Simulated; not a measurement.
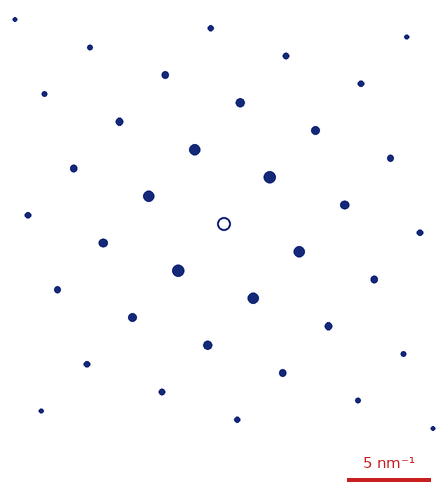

Simulated selected-area electron diffraction pattern (80 kV, kinematic approximation, thin crystal, B = 0.3 Å² for all atoms).

> Describe the geometry of this pattern.

The spots form a centred rectangular net whose two shortest vectors correspond to d = 2.54 Å and 2.07 Å, 65.9° apart.

> What is the point symmetry of the pattern, intensities included?

2mm.

> Which crystal and zone produced it?

This cannot be fixed from one zone alone; the pattern is [210] of Rb, space group Fd-3m (No. 227), a = 10.153 Å. The net vectors are 0 0 4 and 2 -4 2. Structure: the geometry relaxed with DFT PBEsol, scalar-relativistic, plane waves, PAW; the starting structure was generated, so it need not be a known form of this composition.

The PBEsol cell relaxation behind this (2 atoms in its input) needed 13 s of wall time on one thread (processor not recorded). The program was a development build.
